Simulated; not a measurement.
Structure (in its standard cell), the end point of a relaxation (final pressure about 20 GPa) with DFT, PAW plane waves, pbesol; the starting structure was generated, so it need not be a known form of this composition:

```
Bi N Ca
1.0
     5.09946    0.00000    0.00000
     0.00000    5.09946    0.00000
     0.00000    0.00000    5.09946
Bi N Ca
1 1 3
Direct
  0.50000 0.50000 0.50000
  0.00000 0.00000 0.00000
  0.00000 0.50000 0.50000
  0.50000 0.00000 0.50000
  0.50000 0.50000 0.00000
```

What does the kinematic electron diffraction pattern along [001] look like at 200 kV (B = 0.5 Å²)?

The spots form a square net with both shortest vectors at d = 5.10 Å, 90.0° apart. They are 1 0 0 and 0 1 0. The pattern has symmetry 4mm. No reflection of this zone is absent.

Strongest reflections with d > 1.57 Å, one of each family (|F|² from tabulated Gaussian fits of the electron scattering factors, times a small damping for the curvature of the Ewald sphere):

```csv
hkl,d (Å),I (strongest = 100)
2 0 0,2.550,100
1 0 0,5.099,64
2 2 0,1.803,50
2 1 0,2.281,20
3 0 0,1.700,11
1 1 0,3.606,11
```

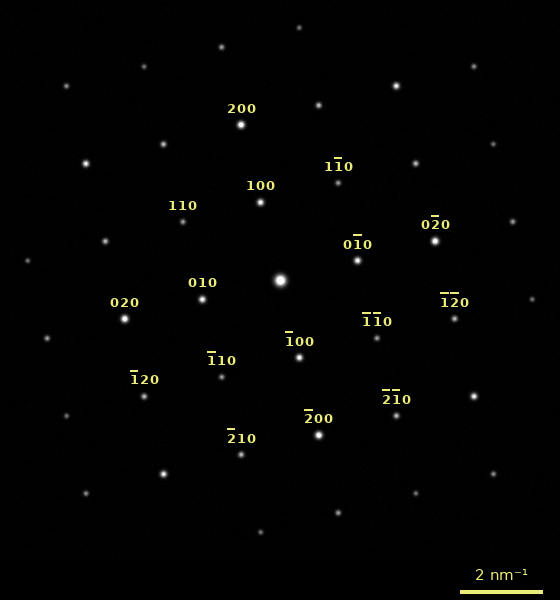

Calculated pattern, seen from the source side with [001] pointing towards the source.

The run behind this (5 atoms in its input) took 33 s of wall time on 2 threads (processor not recorded). The command was `dft run input.yaml --threads 2 --pin off --max-ram 2560MiB --backend cpu --events-out ev --progress --plain --runs-dir out`. The program was a development build.
